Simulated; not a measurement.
# BaO2 (CaC2 type): bands and what follows from them

Aim: the bands of BaO2 (CaC2 type) near the Fermi level, with what follows from them: effective masses and transport coefficients.

Computed with an electronic-structure code (DFT PBE with spin–orbit coupling, plane waves, PAW, unless a step's input says otherwise).

1 further run of the same task is left out (set aside as unsound or not needed). Runs told in other sessions of the task aren't counted.

## 1. The structure to begin with

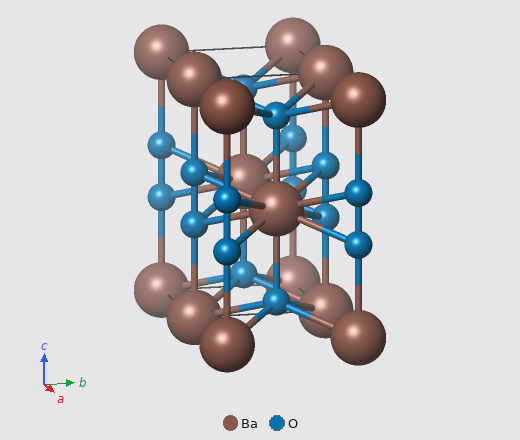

Start, viewed slightly off an axis; barium brown, oxygen blue. 2×1×1 cells are drawn. Atoms on the faces are drawn again on the opposite ones. The cell drawn here is the conventional one.

As a file:

```
Ba O
1.0
    -1.89599    1.89599    3.40651
     1.89599   -1.89599    3.40651
     1.89599    1.89599   -3.40651
Ba O
1 2
Cartesian
  0.0000 0.0000 0.0000
  0.0000 0.0000 2.6634
  0.0000 0.0000 4.1496
```

Origin of the cell: volume kept, shape and atoms relaxed. An earlier run on this cell at PBE, without spin–orbit coupling gave 2.87 GPa at 16.328 Å³/atom (12×12×12 mesh), gap on the mesh 2.30 eV.

## 2. Spin-orbit coupling: bands, spin texture

File input.yaml:

```yaml
crystal:
  lattice:
    - [-1.8959929356, 1.8959929356, 3.4065140619]
    - [1.8959929356, -1.8959929356, 3.4065140619]
    - [1.8959929356, 1.8959929356, -3.4065140619]
  atoms:
    - { symbol: Ba, position: [0.0, 0.0, 0.0] }
    - { symbol: O, position: [0.3909308129, 0.3909308129, 0.0] }
    - { symbol: O, position: [0.6090691871, 0.6090691871, 0.0] }
basis:
  ecutwfc: 420
  ecutrho_ratio: 4
kpoints:
  mp_grid: { grid: [10, 10, 10] }
  band_path:
    path:
      - [[0.0, 0.0, 0.0], [0.0, 0.0, 0.5], [0.25, 0.25, 0.25], [0.0, 0.5, 0.0], [0.0, 0.0, 0.0], [0.5, 0.5, -0.5], [0.32744494, 0.67255506, -0.32744494]]
      - [[-0.32744494, 0.32744494, 0.32744494], [0.0, 0.0, 0.0]]
      - [[0.0, 0.0, 0.5], [-0.15488989, 0.15488989, 0.5]]
      - [[0.5, 0.5, -0.15488989], [0.5, 0.5, -0.5]]
    npoints: 10
hamiltonian:
  xc: pbe
scf:
  occupations: { method: gaussian, width: 0.05 }
output:
  forces: true
  stress: true
  eigenvalues: true
  populations: true
  eigenstates:
    nscf_kmesh: { grid: [16, 16, 16] }
    de_dk: true
    e_range: [-2.5, 4.799687856023]
  write_density: true
  write_potential: true
  elf: true
  volumetric_format: npy
magnetization:
  noncollinear: true
  spin_orbit: true
```

Run with:

```console
$ dft run input.yaml --threads 4 --pin off --max-ram 9216MiB --backend cpu --events-out ev --progress --plain --runs-dir out
```

The program printed:

```text
Warning: RAYON_NUM_THREADS=4 ignored (pool sized by the plan → 4); use --threads N
Engine: dft, x86_64-unknown-linux-gnu
Pseudopotentials: kind: paw_fr
Pseudopotential: Ba, paw_fr, valence charge 10, recommended cutoff 420 eV (normal), Ba.paw#standard-fr
Pseudopotential: O, paw_fr, valence charge 6, recommended cutoff 420 eV (normal), O.paw#standard-fr
Functional definition: PBE
  parameter kappa = 0.804
  parameter beta = 0.06672455060314922
  exchange = pbe_x(kappa = kappa, mu = beta*pi^2/3)
  correlation = pbe_c(beta = beta)
non-collinear run that drives no moment, with spin-orbit: no starting moment large enough to seed its density (crystal.atoms[].spin), no starting occupations that ask for one, no magnetisation constraint and no magnetic field, so the semilocal B_xc is pinned to zero
Crystal: 3 atoms, lattice volume = 48.983 Å³
Basis set: ecut = 420 eV, 959 PW (Γ), exchange–correlation on 60×60×60 points (8 copies of the dense FFT grid, shifted against one another)
Bands: 30, of which v1, the nominal top of the filled ones, is band 22 counted from 1 (21 counted from 0)
Symmetry: 16 space group operations + 16 with time reversal
Magnetic group: BNS 139.532 (UNI 1192), of the structure as read, at distance tolerance 3.7e-5 Å
k-points: 102 of 1000
Projection manifold: j_resolved (fully-relativistic pseudo-atomic orbitals)
Non-local potential: Ba, projectors of the file, l = 0: 3, l = 1: 4, l = 2: 4, l = 3: 4
Non-local potential: O, projectors of the file, l = 0: 2, l = 1: 4, l = 2: 2
PAW form: soft (Blöchl's): semilocal exchange-correlation on the pseudo side does not see the compensation charge
PAW one-centre angular grid: Ba, 194 points (default); XC on 64 Gauss nodes
PAW one-centre angular grid: O, 110 points (default); XC on 64 Gauss nodes
Initial density: superposition of atomic densities (chi_scale 0.1, normalization cell, long waves kept (reshape's long-wave potential 0.00 eV rms))
Initial wavefunctions: pseudopotential atomic-orbital guess
Functional: x = pbe(κ = 0.804, μ = 0.2195149727645171), c = pbe(β = 0.06672455060314922)
SCF iter   1: F=—  HF=-7091.703009 eV  |F-HF|=—  |Δ(HF+E_count)|=         —  Δρ=1.18e-1  dr2=6.27e0  dr2_m=0.00e0 (ungated)  ethr=3.10e-3  |M|=0.00e0 ∫|m|=0.00e0 μB  |m|>n=0.0e0 m-floor=0.0e0 τ_xc=0.0e0  β_m=0.30  ⟨swp⟩=11.9  Hψ=11035  notcnv=0  defer=8
preconditioner: auto → none  [insulator: Δε(μ)=0.188 eV  Ē_g=13.408 eV  σ=0.050 eV  W_gap=0.99  n_scr=14 (ndim 8)  ℏωp=23.7 eV  f_vac=0.000  D(μ)=0.00/eV (n_scr^D=0)  ε∞_Penn≈4.1]
SCF iter   2: F=—  HF=-7090.027472 eV  |F-HF|=—  |Δ(HF+E_count)|=    1.68e0  Δρ=6.32e-2  dr2=6.81e-1  dr2_m=0.00e0 (ungated)  ethr=3.10e-3  |M|=0.00e0 ∫|m|=0.00e0 μB  |m|>n=0.0e0 m-floor=0.0e0 τ_xc=0.0e0  β_m=0.32  ⟨swp⟩=4.4  Hψ=3823  notcnv=0  defer=286
SCF iter   3: F=—  HF=-7089.902384 eV  |F-HF|=—  |Δ(HF+E_count)|=   1.25e-1  Δρ=3.96e-2  dr2=2.46e-1  dr2_m=0.00e0 (ungated)  ethr=3.10e-3  |M|=0.00e0 ∫|m|=0.00e0 μB  |m|>n=0.0e0 m-floor=0.0e0 τ_xc=0.0e0  β_m=0.56  ⟨swp⟩=2.0  Hψ=1761  notcnv=0  defer=294
SCF iter   4: F=—  HF=-7089.867364 eV  |F-HF|=—  |Δ(HF+E_count)|=   3.50e-2  Δρ=4.05e-3  dr2=2.23e-3  dr2_m=0.00e0 (ungated)  ethr=1.12e-3  |M|=0.00e0 ∫|m|=0.00e0 μB  |m|>n=0.0e0 m-floor=0.0e0 τ_xc=0.0e0  β_m=0.64  ⟨swp⟩=2.8  Hψ=2776  notcnv=0  defer=294
SCF iter   5: F=—  HF=-7089.869235 eV  |F-HF|=—  |Δ(HF+E_count)|=   1.87e-3  Δρ=5.48e-4  dr2=1.26e-4  dr2_m=0.00e0 (ungated)  ethr=1.01e-5  |M|=0.00e0 ∫|m|=0.00e0 μB  |m|>n=0.0e0 m-floor=0.0e0 τ_xc=0.0e0  β_m=0.74  ⟨swp⟩=2.6  Hψ=3086  notcnv=0  defer=300
SCF iter   6: F=—  HF=-7089.869306 eV  |F-HF|=—  |Δ(HF+E_count)|=   7.15e-5  Δρ=8.27e-5  dr2=1.46e-6  dr2_m=0.00e0 (ungated)  ethr=5.71e-7  |M|=0.00e0 ∫|m|=0.00e0 μB  |m|>n=0.0e0 m-floor=0.0e0 τ_xc=0.0e0  β_m=0.81  ⟨swp⟩=2.0  Hψ=2284  notcnv=0  defer=300
SCF iter   7: F=—  HF=-7089.869309 eV  |F-HF|=—  |Δ(HF+E_count)|=   2.38e-6  Δρ=1.19e-5  dr2=5.72e-8  dr2_m=0.00e0 (ungated)  ethr=6.66e-9  |M|=0.00e0 ∫|m|=0.00e0 μB  |m|>n=0.0e0 m-floor=0.0e0 τ_xc=0.0e0  β_m=0.83  ⟨swp⟩=2.0  Hψ=2407  notcnv=0  defer=300
SCF iter   8: F=—  HF=-7089.869309 eV  |F-HF|=—  |Δ(HF+E_count)|=   1.36e-8  Δρ=2.18e-6  dr2=1.73e-9  dr2_m=0.00e0 (ungated)  ethr=2.60e-10  |M|=0.00e0 ∫|m|=0.00e0 μB  |m|>n=0.0e0 m-floor=0.0e0 τ_xc=0.0e0  β_m=0.79  ⟨swp⟩=2.0  Hψ=2458  notcnv=0  defer=300
SCF iter   9: F=—  HF=-7089.869309 eV  |F-HF|=—  |Δ(HF+E_count)|=  5.75e-10  Δρ=4.54e-7  dr2=6.11e-11  dr2_m=0.00e0 (ungated)  ethr=7.87e-12  |M|=0.00e0 ∫|m|=0.00e0 μB  |m|>n=0.0e0 m-floor=0.0e0 τ_xc=0.0e0  β_m=0.81  ⟨swp⟩=2.0  Hψ=2297  notcnv=0  defer=300
SCF iter  10: F=-7089.869309 eV  HF=-7089.869309 eV  |F-HF|=4.55e-12  |Δ(HF+E_count)|=  8.82e-11  Δρ=6.34e-8  dr2=1.63e-12  dr2_m=0.00e0 (ungated)  ethr=1.00e-12  |M|=0.00e0 ∫|m|=0.00e0 μB  |m|>n=0.0e0 m-floor=0.0e0 τ_xc=0.0e0  ⟨swp⟩=14.1  Hψ=10302  notcnv=0
SCF 1 converged in 10 iterations: F = -7089.869309 eV  dr2 = 1.63e-12
NSCF: frozen V_eff on 94 k-points
NSCF: frozen V_eff on 349 k-points
SCF converged after 10 iterations
Magnetization: |M| = 0.0000 μB,  M = (+0.0000, +0.0000, +0.0000) μB
Absolute magnetization: 0.0000 μB (∫|m|)
  site 0: m = (+0.0000, +0.0000, +0.0000) μB, |m| = 0.0000 μB  (R = 1.10 Å)
  site 1: m = (+0.0000, +0.0000, +0.0000) μB, |m| = 0.0000 μB  (R = 0.61 Å)
  site 2: m = (+0.0000, +0.0000, +0.0000) μB, |m| = 0.0000 μB  (R = 0.61 Å)
Free energy (F): -7089.869309 eV
Harris-Foulkes:  -7089.869309 eV  (|F-HF|=4.55e-12)
Internal energy: -7089.869309 eV  (E = F + TS)
E sigma→0 (E₀):  -7089.869309 eV
Fermi energy:    9.916802 eV
--- Per-component energies (eV) ---
  E_band       = -26.288566
  E_kinetic    = 519.185828
  E_local      = -954.960624  (includes V_loc(G=0)·N_el)
  E_nonlocal   = 153.428473
  E_hartree    = 343.945787
  E_xc         = -317.211592
  E_vxc        = -325.908477  (∫ρ·V_xc dr)
  E_paw        = -5545.295511  (= ΣΔE_a)
  E_vpaw       = -105.930171  (= ΣTr[D̂ρ^β])
  E_aug_tail   = 0.004810  (compensation charges beyond the density's cutoff)
  E_ewald      = -1288.966481
  E_smearing   = -0.000000  (= −TS)
  E_closure    = -0.000000  (closes the sum)
  Σ components = -7089.869309   (vs F -7089.869309, Δ=0.00e0)
--- Forces (eV/Å), atoms counted from 1 ---
  atom   1  Ba     0.00000000     0.00000000     0.00000000
  atom   2  O     -0.00000000    -0.00000000    -0.00626147
  atom   3  O     -0.00000000    -0.00000000     0.00626147
  max |Σ_I F_I| component: 2.17e-18 eV/Å
--- Stress (GPa, compression-positive) ---
        2.849479       0.000000       0.000000
        0.000000       2.849479      -0.000000
       -0.000000      -0.000000       2.883759
  P = ⅓ Tr σ = 2.8609 GPa (28.609 kbar)
--- Band table (eV; the first three rows and the last of 102) ---
  k-point 0: bands = ["-17.3607", "-17.3607", "-11.8180", "-11.8180", "-5.6083", "-5.6083", "-3.5064", "-3.5064", "-1.4765", "-1.4765", "-1.4707", "-1.4707", "2.5068", "2.5068", "5.2311", "5.2311", "5.3665", "5.3665", "7.6085", "7.6085", "7.6340", "7.6340", "12.1945", "12.1945", "13.6202", "13.6202", "13.8487", "13.8487", "16.0717", "16.0717"]
  k-point 1: bands = ["-17.3172", "-17.3172", "-11.8807", "-11.8807", "-5.6392", "-5.6392", "-3.5094", "-3.5094", "-1.5385", "-1.5385", "-1.4186", "-1.4186", "2.5557", "2.5557", "4.8530", "4.8530", "5.3258", "5.3258", "7.4987", "7.4987", "7.8224", "7.8224", "12.6312", "12.6312", "13.8147", "13.8147", "14.1493", "14.1493", "15.8468", "15.8468"]
  k-point 2: bands = ["-17.2068", "-17.2068", "-12.0089", "-12.0089", "-5.7316", "-5.7316", "-3.5694", "-3.5694", "-1.6979", "-1.6979", "-1.4198", "-1.4198", "2.6918", "2.6918", "4.3016", "4.3016", "5.3973", "5.3973", "7.1987", "7.1987", "8.2604", "8.2604", "13.7269", "13.7269", "13.8346", "13.8346", "14.9863", "14.9863", "15.4902", "15.4902"]
  k-point 101: bands = ["-17.1675", "-17.1675", "-11.9437", "-11.9437", "-6.7914", "-6.7914", "-3.3993", "-3.3993", "-1.7729", "-1.7729", "-1.0727", "-1.0727", "3.4866", "3.4866", "5.2158", "5.2158", "5.4342", "5.4342", "8.7456", "8.7456", "8.7720", "8.7720", "11.0616", "11.0616", "13.0393", "13.0393", "14.8596", "14.8596", "16.9193", "16.9193"]
--- Löwdin populations: 3 sites ---
  site symbol       q [e]
     0     Ba      8.2082
     1      O      6.7326
     2      O      6.7326
  spilling = 0.014847 (of n_electrons = 22.000000)
--- Fermi surface from the table of eigenstates not read: on its mesh, or on one of the eight of every second point, the electrons fill whole bands (an insulator's do; a metal wants a denser output.eigenstates.nscf_kmesh) ---
```

It took 12 s on 4 threads of AMD EPYC 9R45 (Zen 5), shared host; peak memory 0.92 GiB.

This gives: volume 16.328 Å³/atom, pressure 2.86 GPa, gap on the mesh 2.29 eV.

Band energies at the corners of the path (eV from the valence-band top), the four nearest on each side:

```csv
point,filled,empty
Γ,-1.16 -1.16 -1.14 -1.14,3.42 3.42 4.85 4.85
X,-2.26 -2.26 -0.27 -0.27,4.76 4.76 6.45 6.45
P,-1.21 -1.21 -1.20 -1.20,3.52 3.52 6.55 6.55
N,-0.49 -0.49 -0.39 -0.39,3.15 3.15 5.10 5.10
M,-0.03 -0.03 0.00 0.00,2.29 2.29 4.27 4.27
S,-0.31 -0.31 -0.22 -0.22,4.43 4.43 4.61 4.61
S0,-0.31 -0.31 -0.22 -0.22,4.43 4.43 4.61 4.61
R,-1.56 -1.56 -0.21 -0.21,4.64 4.64 6.06 6.06
G,-1.56 -1.56 -0.21 -0.21,4.64 4.64 6.06 6.06
```

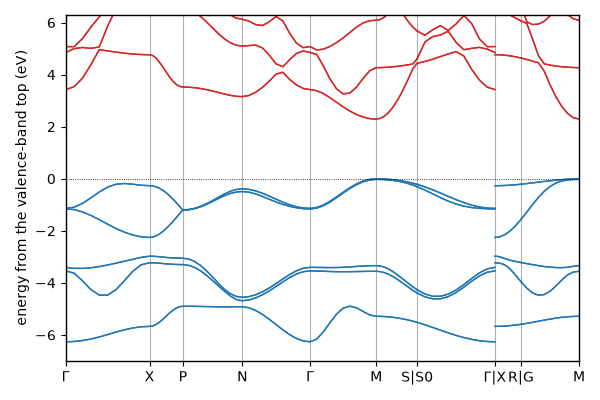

Bands along the path; filled bands blue, empty bands red. Levels are joined in order of energy over 10 intervals a leg, so crossings can look like kinks. Deeper bands lie below the window.

The maps below are laid out on this run's own conventional cell (a, b, c = 3.792, 3.792, 6.813 Å).

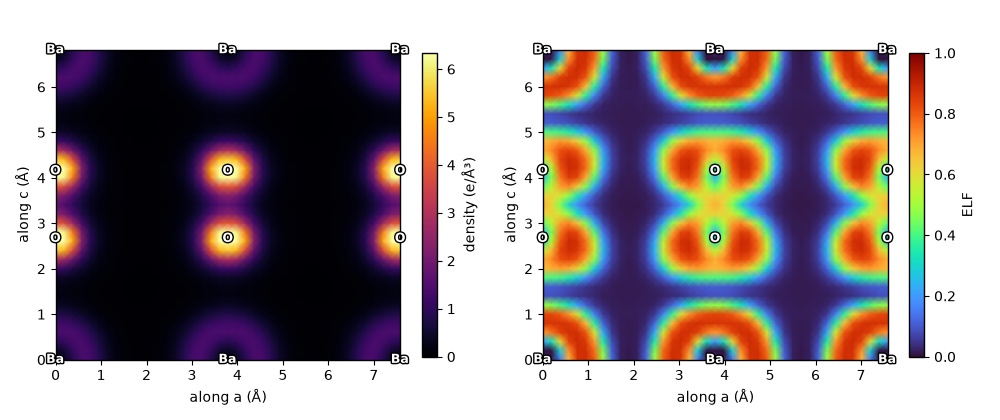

Density (left) and ELF (right) in a lattice plane of the grid's cell (edges 3.79 and 6.81 Å, at 0.000 of the third edge), which holds Ba and O. Only atoms in the plane are labelled; the density scale stops at 6.34 e/Å³. Both are smooth fields of the valence electrons: close to the nuclei they are not physical.

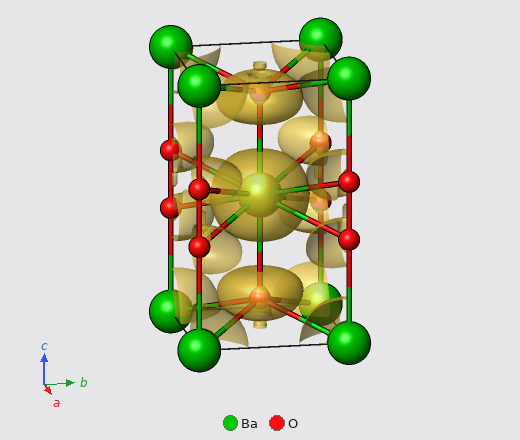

Surface of ELF = 0.63, drawn in one cell.

Maxima of ELF outside the ion cores: 0.89 beside O, off the lines to its neighbours, 0.6 Å from O; 0.69 on the O–O line, 0.7 Å from O.

## 3. Levels about the band edges

File input.yaml:

```yaml
crystal:
  lattice:
    - [-1.8959929356, 1.8959929356, 3.4065140619]
    - [1.8959929356, -1.8959929356, 3.4065140619]
    - [1.8959929356, 1.8959929356, -3.4065140619]
  atoms:
    - { symbol: Ba, position: [0.0, 0.0, 0.0] }
    - { symbol: O, position: [0.3909308129, 0.3909308129, 0.0] }
    - { symbol: O, position: [0.6090691871, 0.6090691871, 0.0] }
basis:
  ecutwfc: 420
  ecutrho_ratio: 4
kpoints:
  mp_grid: { grid: [10, 10, 10] }
hamiltonian:
  xc: pbe
scf:
  occupations: { method: gaussian, width: 0.05 }
output:
  forces: true
  stress: true
  eigenvalues: true
  populations: true
  eigenstates:
    kpoints:
      - [-0.5, -0.5, -0.5]
      - [-0.50362108, -0.49637892, -0.49637892]
      - [-0.49637892, -0.50362108, -0.50362108]
      - [-0.49637892, -0.50362108, -0.49637892]
      - [-0.50362108, -0.49637892, -0.50362108]
      - [-0.493494037, -0.493494037, -0.506505963]
      - [-0.506505963, -0.506505963, -0.493494037]
      - [-0.5, -0.5, -0.49487902]
      - [-0.5, -0.5, -0.50512098]
      - [-0.49796008, -0.4928391, -0.50203992]
      - [-0.50203992, -0.5071609, -0.49796008]
      - [-0.4928391, -0.49796008, -0.50203992]
      - [-0.5071609, -0.50203992, -0.49796008]
      - [-0.496243781, -0.496243781, -0.499574957]
      - [-0.503756219, -0.503756219, -0.500425043]
      - [-0.5, -0.5, -0.5]
      - [-0.50362108, -0.49637892, -0.49637892]
      - [-0.49637892, -0.50362108, -0.50362108]
      - [-0.49637892, -0.50362108, -0.49637892]
      - [-0.50362108, -0.49637892, -0.50362108]
      - [-0.493494037, -0.493494037, -0.506505963]
      - [-0.506505963, -0.506505963, -0.493494037]
      - [-0.5, -0.5, -0.49487902]
      - [-0.5, -0.5, -0.50512098]
      - [-0.49796008, -0.4928391, -0.50203992]
      - [-0.50203992, -0.5071609, -0.49796008]
      - [-0.4928391, -0.49796008, -0.50203992]
      - [-0.5071609, -0.50203992, -0.49796008]
      - [-0.496243781, -0.496243781, -0.499574957]
      - [-0.503756219, -0.503756219, -0.500425043]
    de_dk: true
    e_range: [-1.744788139866, 1.744788139809]
magnetization:
  noncollinear: true
  spin_orbit: true
```

Run with:

```console
$ dft run input.yaml --threads 4 --pin off --max-ram 9216MiB --backend cpu --events-out ev --progress --plain --runs-dir out
```

The program printed (excerpt; [...] marks lines left out):

```text
Warning: RAYON_NUM_THREADS=4 ignored (pool sized by the plan → 4); use --threads N
[...]
[... 4 set-up lines as earlier in the session ...]
[...]
non-collinear run that drives no moment, with spin-orbit: no starting moment large enough to seed its density (crystal.atoms[].spin), no starting occupations that ask for one, no magnetisation constraint and no magnetic field, so the semilocal B_xc is pinned to zero
Crystal: 3 atoms, lattice volume = 48.983 Å³
Basis set: ecut = 420 eV, 959 PW (Γ), exchange–correlation on 60×60×60 points (8 copies of the dense FFT grid, shifted against one another)
Bands: 30, of which v1, the nominal top of the filled ones, is band 22 counted from 1 (21 counted from 0)
[...]
Absolute magnetization: 0.0000 μB (∫|m|)
  site 0: m = (+0.0000, +0.0000, +0.0000) μB, |m| = 0.0000 μB  (R = 1.10 Å)
  site 1: m = (+0.0000, +0.0000, +0.0000) μB, |m| = 0.0000 μB  (R = 0.61 Å)
  site 2: m = (+0.0000, +0.0000, +0.0000) μB, |m| = 0.0000 μB  (R = 0.61 Å)
Free energy (F): -7089.869309 eV
[...]
E sigma→0 (E₀):  -7089.869309 eV
Fermi energy:    9.916802 eV
[...]
--- Forces (eV/Å), atoms counted from 1 ---
  atom   1  Ba     0.00000000     0.00000000     0.00000000
  atom   2  O     -0.00000000    -0.00000000    -0.00626147
  atom   3  O     -0.00000000    -0.00000000     0.00626147
[...]
--- Stress (GPa, compression-positive) ---
        2.849479       0.000000       0.000000
        0.000000       2.849479      -0.000000
       -0.000000      -0.000000       2.883759
  P = ⅓ Tr σ = 2.8609 GPa (28.609 kbar)
--- Band table (eV; the first three rows and the last of 102) ---
[...]
--- Löwdin populations: 3 sites ---
  site symbol       q [e]
     0     Ba      8.2082
     1      O      6.7326
     2      O      6.7326
  spilling = 0.014847 (of n_electrons = 22.000000)
```

It took 3.8 s on 4 threads of AMD EPYC 9R45 (Zen 5), shared host; peak memory 0.72 GiB.

Result: volume 16.328 Å³/atom, pressure 2.86 GPa, mesh gap 2.29 eV.

## 4. Masses at the band edges

Effective masses from the curvatures, in electron masses (holes for the valence edge):

```csv
edge,band from the edge,degeneracy,x,y,z,[110],[111]
valence,1,2,1.70,1.70,0.88,1.70,1.30
valence,2,2,1.70,1.70,0.88,1.70,1.30
valence,3,2,1.70,1.70,0.88,1.71,1.30
conduction,1,2,0.44,0.44,1.58,0.44,0.58
conduction,2,2,0.44,0.44,1.58,0.44,0.58
```

The edges lie at k = (-0.50, -0.50, -0.50) and (-0.50, -0.50, -0.50).

(Continued in part 2 of 2.)
